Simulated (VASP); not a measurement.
**Single-point calculation of KTaO₃**

KTaO₃ (5 atoms in the cell), computed with DFT, LDA, plane waves, PAW (VASP 6.6.1).

The structure was built on a prototype by a generator; it need not be a known phase. It belongs to a series of runs on one base structure; here: strained and displaced.

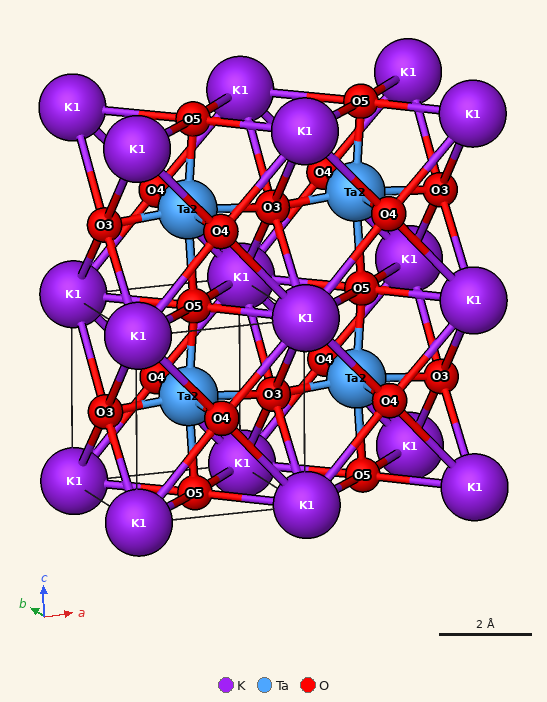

Figure 1. The structure as given in the input (ball-and-stick view of the cell of the calculation, set on other vectors, repeated 2 × 1 × 2, seen slightly off an axis; atoms are numbered from 1 in the order of the input).

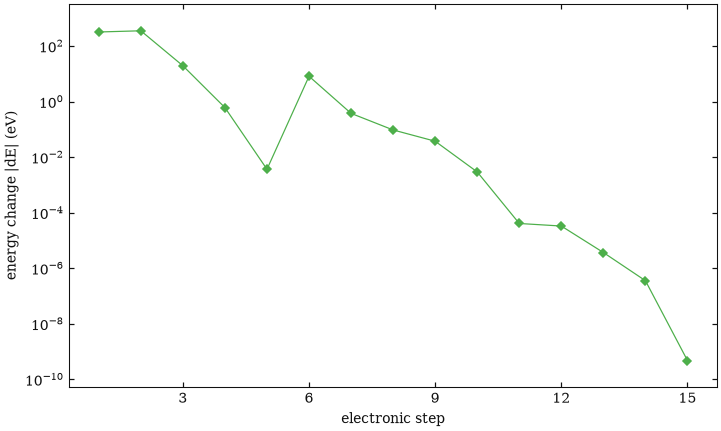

Figure 2. Convergence of the self-consistent field: energy change |dE| against the electronic step. It takes 15 electronic steps. The density is held fixed in the first few steps, and dE rises again when its update begins.

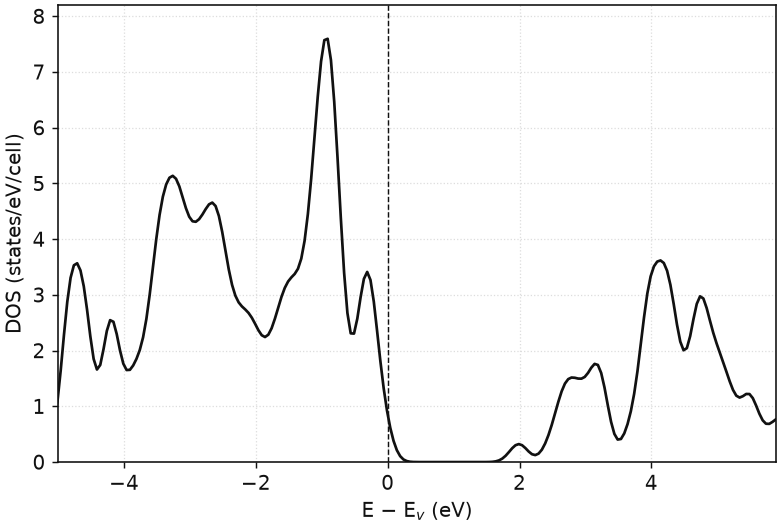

Figure 3. Density of states (the curve is built from the levels of the k mesh with Gaussians 0.3 eV wide, which also blur the band edges), with energies from the valence-band top. There is a gap of 1.89 eV on the k-point mesh. Small ripples come from the finite k-point mesh.

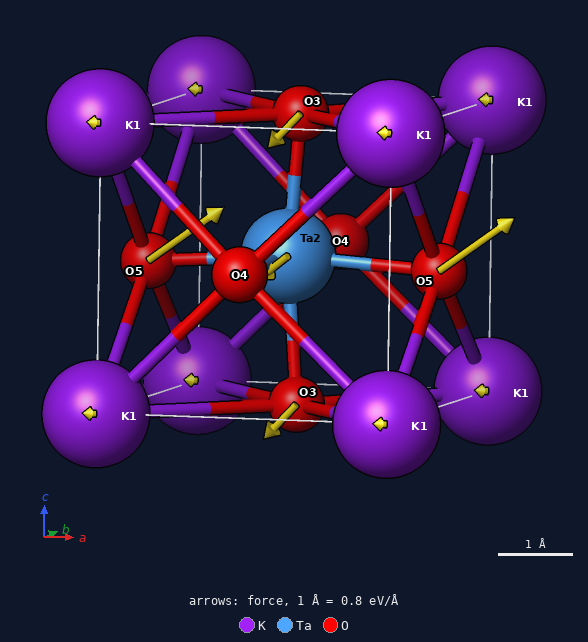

Figure 4. Forces on the atoms as yellow arrows (ball-and-stick view of the cell of the calculation, seen slightly off an axis; atoms are numbered from 1 in the order of the input); the smallest are left out. The largest act on O5 (1.13 eV/Å); O3 (0.58 eV/Å); Ta2 (0.55 eV/Å). The geometry is not a stationary point of this energy.

The input and output of the run follow.

## INCAR
```
ENCUT = 520.000000
SIGMA = 0.020000
EDIFF = 1.00e-07
GGA = CA
PREC = Accurate
IBRION = -1
ISIF = 2
ISMEAR = -1
NBANDS = 27
NELM = 120
NSW = 0
LASPH = .TRUE.
LCHARG = .TRUE.
LELF = .TRUE.
LWAVE = .FALSE.
LREAL = .FALSE.
```

## KPOINTS
```
KPOINTS created by Atomic Simulation Environment
0
Gamma
6 6 6
0 0 0
```

## POSCAR
```
K  Ta O
 1.0000000000000000
     4.2011000000000003    0.0283000000000000    0.0103000000000000
     0.0283000000000000    4.0621000000000000    0.0844000000000000
     0.0103000000000000    0.0844000000000000    3.9866000000000001
 K   Ta  O
   1   1   3
Cartesian
  4.1744712000000010  0.1851692500000000  3.9795905100000000
  2.0141510500000002  2.1110510000000002  2.0404981800000002
  2.1840895600000003  2.1207596600000000  4.0004305499999999
  2.0368108999999999  0.0670667300000000  1.9702209800000001
  4.1930169000000008  2.1382797100000004  1.9098197900000000
```

Command:
```bash
mpirun -np 1 vasp_std
```

## OSZICAR
```
N       E                     dE             d eps       ncg     rms          rms(c)
DAV:   1     0.318256069975E+03    0.31826E+03   -0.20841E+04  6048   0.142E+03
DAV:   2    -0.332197519962E+02   -0.35148E+03   -0.33943E+03  7059   0.404E+02
DAV:   3    -0.525949425227E+02   -0.19375E+02   -0.19275E+02  8075   0.906E+01
DAV:   4    -0.531982232716E+02   -0.60328E+00   -0.60238E+00 10381   0.133E+01
DAV:   5    -0.532018573691E+02   -0.36341E-02   -0.36334E-02  7792   0.101E+00    0.301E+01
DAV:   6    -0.450949712399E+02    0.81069E+01   -0.36751E+01  6958   0.384E+01    0.116E+01
DAV:   7    -0.447211030880E+02    0.37387E+00   -0.26927E+00  7699   0.977E+00    0.834E+00
DAV:   8    -0.446265469108E+02    0.94556E-01   -0.62705E-01  7542   0.618E+00    0.286E+00
DAV:   9    -0.445894022947E+02    0.37145E-01   -0.73677E-02  7594   0.202E+00    0.456E-01
DAV:  10    -0.445864915075E+02    0.29108E-02   -0.18228E-02  8190   0.848E-01    0.246E-01
DAV:  11    -0.445864509096E+02    0.40598E-04   -0.10371E-03  8427   0.207E-01    0.716E-02
DAV:  12    -0.445864180469E+02    0.32863E-04   -0.21752E-04  8042   0.979E-02    0.232E-02
DAV:  13    -0.445864143857E+02    0.36612E-05   -0.22522E-05  7959   0.336E-02    0.675E-03
DAV:  14    -0.445864140316E+02    0.35409E-06   -0.23064E-06  8049   0.115E-02    0.233E-03
DAV:  15    -0.445864140311E+02    0.47294E-09   -0.27246E-07  6520   0.375E-03
   1 F= -.44586414E+02 E0= -.44586414E+02  d E =-.380733E-12
```

## Parts of OUTCAR
```
k-points           NKPTS =    112   k-points in BZ     NKDIM =    112   number of bands    NBANDS=     27

   NELECT =      38.0000    total number of electrons

   dimension x,y,z NGX =    32 NGY =   30 NGZ =   30
   dimension x,y,z NGXF=    64 NGYF=   60 NGZF=   60

  energy-cutoff  :      520.00
  volume of cell :       68.00
      direct lattice vectors                 reciprocal lattice vectors
     4.201100000  0.028300000  0.010300000     0.238045409 -0.001646370 -0.000580172
     0.028300000  4.062100000  0.084400000    -0.001646370  0.246297808 -0.005210098
     0.010300000  0.084400000  3.986600000    -0.000580172 -0.005210098  0.250952117

 k-points in reciprocal lattice and weights: KPOINTS created by Atomic Simulation Env
   0.00000000  0.00000000  0.00000000       0.005
   0.16666667  0.00000000 -0.00000000       0.009
   0.33333333  0.00000000  0.00000000       0.009
   0.50000000  0.00000000  0.00000000       0.005
   0.00000000  0.16666667  0.00000000       0.009
   0.16666667  0.16666667 -0.00000000       0.009
   0.33333333  0.16666667  0.00000000       0.009
   0.50000000  0.16666667  0.00000000       0.009
  -0.33333333  0.16666667  0.00000000       0.009
  -0.16666667  0.16666667  0.00000000       0.009
   0.00000000  0.33333333  0.00000000       0.009
   0.16666667  0.33333333  0.00000000       0.009
   0.33333333  0.33333333  0.00000000       0.009
   0.50000000  0.33333333 -0.00000000       0.009
  -0.33333333  0.33333333  0.00000000       0.009
  -0.16666667  0.33333333 -0.00000000       0.009
   0.00000000  0.50000000  0.00000000       0.005
   0.16666667  0.50000000  0.00000000       0.009
   0.33333333  0.50000000  0.00000000       0.009
   0.50000000  0.50000000  0.00000000       0.005
  -0.00000000  0.00000000  0.16666667       0.009
   0.16666667  0.00000000  0.16666667       0.009
   0.33333333  0.00000000  0.16666667       0.009
   0.50000000 -0.00000000  0.16666667       0.009
  -0.33333333 -0.00000000  0.16666667       0.009
  -0.16666667  0.00000000  0.16666667       0.009
   0.00000000  0.16666667  0.16666667       0.009
   0.16666667  0.16666667  0.16666667       0.009
   0.33333333  0.16666667  0.16666667       0.009
   0.50000000  0.16666667  0.16666667       0.009
  -0.33333333  0.16666667  0.16666667       0.009
  -0.16666667  0.16666667  0.16666667       0.009
   0.00000000  0.33333333  0.16666667       0.009
   0.16666667  0.33333333  0.16666667       0.009
   0.33333333  0.33333333  0.16666667       0.009
   0.50000000  0.33333333  0.16666667       0.009
  -0.33333333  0.33333333  0.16666667       0.009
  -0.16666667  0.33333333  0.16666667       0.009
   0.00000000  0.50000000  0.16666667       0.009
   0.16666667  0.50000000  0.16666667       0.009
   0.33333333  0.50000000  0.16666667       0.009
   0.50000000  0.50000000  0.16666667       0.009
  -0.33333333  0.50000000  0.16666667       0.009
  -0.16666667  0.50000000  0.16666667       0.009
  -0.00000000 -0.33333333  0.16666667       0.009
   0.16666667 -0.33333333  0.16666667       0.009
   0.33333333 -0.33333333  0.16666667       0.009
   0.50000000 -0.33333333  0.16666667       0.009
  -0.33333333 -0.33333333  0.16666667       0.009
  -0.16666667 -0.33333333  0.16666667       0.009
  -0.00000000 -0.16666667  0.16666667       0.009
   0.16666667 -0.16666667  0.16666667       0.009
   0.33333333 -0.16666667  0.16666667       0.009
   0.50000000 -0.16666667  0.16666667       0.009
  -0.33333333 -0.16666667  0.16666667       0.009
  -0.16666667 -0.16666667  0.16666667       0.009
  -0.00000000  0.00000000  0.33333333       0.009
   0.16666667 -0.00000000  0.33333333       0.009
   0.33333333  0.00000000  0.33333333       0.009
   0.50000000 -0.00000000  0.33333333       0.009
  -0.33333333 -0.00000000  0.33333333       0.009
  -0.16666667  0.00000000  0.33333333       0.009
   0.00000000  0.16666667  0.33333333       0.009
   0.16666667  0.16666667  0.33333333       0.009
   0.33333333  0.16666667  0.33333333       0.009
   0.50000000  0.16666667  0.33333333       0.009
  -0.33333333  0.16666667  0.33333333       0.009
  -0.16666667  0.16666667  0.33333333       0.009
   0.00000000  0.33333333  0.33333333       0.009
   0.16666667  0.33333333  0.33333333       0.009
   0.33333333  0.33333333  0.33333333       0.009
   0.50000000  0.33333333  0.33333333       0.009
  -0.33333333  0.33333333  0.33333333       0.009
  -0.16666667  0.33333333  0.33333333       0.009
   0.00000000  0.50000000  0.33333333       0.009
   0.16666667  0.50000000  0.33333333       0.009
   0.33333333  0.50000000  0.33333333       0.009
   0.50000000  0.50000000  0.33333333       0.009
  -0.33333333  0.50000000  0.33333333       0.009
  -0.16666667  0.50000000  0.33333333       0.009
  -0.00000000 -0.33333333  0.33333333       0.009
   0.16666667 -0.33333333  0.33333333       0.009
   0.33333333 -0.33333333  0.33333333       0.009
   0.50000000 -0.33333333  0.33333333       0.009
  -0.33333333 -0.33333333  0.33333333       0.009
  -0.16666667 -0.33333333  0.33333333       0.009
  -0.00000000 -0.16666667  0.33333333       0.009
   0.16666667 -0.16666667  0.33333333       0.009
   0.33333333 -0.16666667  0.33333333       0.009
   0.50000000 -0.16666667  0.33333333       0.009
  -0.33333333 -0.16666667  0.33333333       0.009
  -0.16666667 -0.16666667  0.33333333       0.009
  -0.00000000  0.00000000  0.50000000       0.005
   0.16666667  0.00000000  0.50000000       0.009
   0.33333333 -0.00000000  0.50000000       0.009
   0.50000000  0.00000000  0.50000000       0.005
   0.00000000  0.16666667  0.50000000       0.009
   0.16666667  0.16666667  0.50000000       0.009
   0.33333333  0.16666667  0.50000000       0.009
   0.50000000  0.16666667  0.50000000       0.009
  -0.33333333  0.16666667  0.50000000       0.009
  -0.16666667  0.16666667  0.50000000       0.009
   0.00000000  0.33333333  0.50000000       0.009
   0.16666667  0.33333333  0.50000000       0.009
   0.33333333  0.33333333  0.50000000       0.009
   0.50000000  0.33333333  0.50000000       0.009
  -0.33333333  0.33333333  0.50000000       0.009
  -0.16666667  0.33333333  0.50000000       0.009
   0.00000000  0.50000000  0.50000000       0.005
   0.16666667  0.50000000  0.50000000       0.009
   0.33333333  0.50000000  0.50000000       0.009
   0.50000000  0.50000000  0.50000000       0.005

 E-fermi :   1.5630

 k-point     1 :       0.0000    0.0000    0.0000
  band No.  band energies     occupation
      1     -33.1827      2.00000
      2     -33.1422      2.00000
      3     -33.1238      2.00000
      4     -25.8632      2.00000
      5     -16.0577      2.00000
      6     -15.3864      2.00000
      7     -14.9671      2.00000
      8      -9.6890      2.00000
      9      -9.6567      2.00000
     10      -9.6002      2.00000
     11      -1.5596      2.00000
     12      -1.4705      2.00000
     13      -1.3385      2.00000
     14      -0.1463      2.00000
     15      -0.0870      2.00000
     16       0.1634      2.00000
     17       0.2213      2.00000
     18       0.3256      2.00000
     19       0.4689      2.00000
     20       2.9642      0.00000
     21       3.0604      0.00000
     22       3.5055      0.00000
     23       6.4823      0.00000
     24       7.0902      0.00000
     25       7.5225      0.00000
     26       8.7397      0.00000
     27       8.9638      0.00000

 k-point     2 :       0.1667    0.0000   -0.0000
  band No.  band energies     occupation
      1     -33.1823      2.00000
      2     -33.1440      2.00000
      3     -33.1324      2.00000
      4     -25.8588      2.00000
      5     -16.0444      2.00000
      6     -15.3818      2.00000
      7     -14.8416      2.00000
      8      -9.6566      2.00000
      9      -9.6491      2.00000
     10      -9.5930      2.00000
     11      -2.0469      2.00000
     12      -1.4922      2.00000
     13      -1.3677      2.00000
     14      -0.4383      2.00000
     15      -0.2704      2.00000
     16      -0.1744      2.00000
     17      -0.0513      2.00000
     18       0.1707      2.00000
     19       0.3963      2.00000
     20       3.0236      0.00000
     21       3.6408      0.00000
     22       3.9141      0.00000
     23       7.2450      0.00000
     24       7.4208      0.00000
     25       7.8361      0.00000
     26       9.0207      0.00000
     27       9.2720      0.00000

 k-point     3 :       0.3333    0.0000    0.0000
  band No.  band energies     occupation
      1     -33.1815      2.00000
      2     -33.1593      2.00000
      3     -33.1377      2.00000
      4     -25.8501      2.00000
      5     -16.0373      2.00000
      6     -15.3748      2.00000
      7     -14.5429      2.00000
      8      -9.6428      2.00000
      9      -9.5835      2.00000
     10      -9.5769      2.00000
     11      -3.1469      2.00000
     12      -1.5458      2.00000
     13      -1.4048      2.00000
     14      -0.9478      2.00000
     15      -0.7281      2.00000
     16      -0.5940      2.00000
     17      -0.3323      2.00000
     18       0.0440      2.00000
     19       0.3674      2.00000
     20       3.0841      0.00000
     21       4.6917      0.00000
     22       4.8446      0.00000
     23       7.3676      0.00000
     24       8.3098      0.00000
     25       9.0167      0.00000
     26       9.6277      0.00000
     27      10.1460      0.00000

 k-point     4 :       0.5000    0.0000    0.0000
  band No.  band energies     occupation
      1     -33.1812      2.00000
      2     -33.1693      2.00000
      3     -33.1378      2.00000
      4     -25.8458      2.00000
      5     -16.0408      2.00000
      6     -15.3716      2.00000
      7     -14.3704      2.00000
      8      -9.6378      2.00000
      9      -9.5716      2.00000
     10      -9.5457      2.00000
     11      -3.7000      2.00000
     12      -1.5841      2.00000
     13      -1.4036      2.00000
     14      -1.1349      2.00000
     15      -0.9534      2.00000
     16      -0.7651      2.00000
     17      -0.4200      2.00000
     18       0.0127      2.00000
     19       0.3511      2.00000
     20       3.1135      0.00000
     21       5.2048      0.00000
     22       5.3316      0.00000
     23       7.3840      0.00000
     24       8.7564      0.00000
     25       9.4559      0.00000
     26       9.9596      0.00000
     27      10.8652      0.00000

 k-point     5 :       0.0000    0.1667    0.0000
  band No.  band energies     occupation
      1     -33.1865      2.00000
      2     -33.1540      2.00000
      3     -33.1241      2.00000
      4     -25.8576      2.00000
      5     -15.9997      2.00000
      6     -15.2487      2.00000
      7     -14.9624      2.00000
      8      -9.6804      2.00000
      9      -9.6282      2.00000
     10      -9.5880      2.00000
     11      -2.0771      2.00000
     12      -1.5736      2.00000
     13      -1.4107      2.00000
     14      -0.5357      2.00000
     15      -0.4544      2.00000
     16      -0.1502      2.00000
     17       0.0140      2.00000
     18       0.1526      2.00000
     19       0.2534      2.00000
     20       3.4859      0.00000
     21       3.7327      0.00000
     22       3.7811      0.00000
     23       6.6677      0.00000
     24       7.6341      0.00000
     25       8.2100      0.00000
     26       9.0747      0.00000
     27       9.2989      0.00000

 [... the levels of 106 k-points are left out ...]

 k-point   112 :       0.5000    0.5000    0.5000
  band No.  band energies     occupation
      1     -33.2584      2.00000
      2     -33.2072      2.00000
      3     -33.1609      2.00000
      4     -25.8164      2.00000
      5     -14.6506      2.00000
      6     -14.4998      2.00000
      7     -14.3450      2.00000
      8      -9.8920      2.00000
      9      -9.8531      2.00000
     10      -9.8452      2.00000
     11      -4.5276      2.00000
     12      -4.2270      2.00000
     13      -3.6042      2.00000
     14      -2.9459      2.00000
     15      -2.6188      2.00000
     16      -2.4112      2.00000
     17       1.0134      2.00000
     18       1.0533      2.00000
     19       1.0743      2.00000
     20       6.5560      0.00000
     21       6.6847      0.00000
     22       7.0090      0.00000
     23       9.2851      0.00000
     24       9.6213      0.00000
     25       9.6598      0.00000
     26      11.1622      0.00000
     27      11.7826      0.00000

  Total       -9.3440795     -6.1277619     -4.1607380     -0.5116455     -1.5801594     -0.3781434
  in kB     -220.1631961   -144.3810106    -98.0344159    -12.0552817    -37.2313761     -8.9097338
  external PRESSURE =    -154.1928742 kB  Pullay stress =       0.0000000 kB

 POSITION                                       TOTAL-FORCE (eV/Angst)
 -----------------------------------------------------------------------------------
      4.17447      0.18517      3.97959        -0.128824     -0.111142      0.014624
      2.01415      2.11105      2.04050        -0.421185      0.172932     -0.300631
      2.18409      2.12076      4.00043        -0.408674      0.041015     -0.413106
      2.03681      0.06707      1.97022         0.037950     -0.012614      0.058879
      4.19302      2.13828      1.90982         0.920733     -0.090192      0.640234
 -----------------------------------------------------------------------------------
    total drift:                               -0.000317     -0.000438     -0.000425

  FREE ENERGIE OF THE ION-ELECTRON SYSTEM (eV)
  ---------------------------------------------------
  free  energy   TOTEN  =       -44.5864140311 eV

  energy  without entropy=      -44.5864140311  energy(sigma->0) =      -44.58641403
```

## Summary

| quantity | value |
| --- | --- |
| outcome | converged |
| space group (tolerance 0.01 Å) | P1 (1) |
| electrons treated | 38 |
| free energy | −44.5864 eV |
| Fermi energy | 1.563 eV |
| band gap | 1.89 eV |
| pressure | −15.42 GPa |
| largest force (length of the vector) | 1.125 eV/Å |
| hardware | 1 CPU thread, shared host |
| wall time | 62 s |
| peak memory | 0.3 GiB |

Spin–orbit coupling is left out, which matters for Ta.

Hardware: one MPI rank of Intel Xeon 6975P-C. The machine was shared with other jobs.
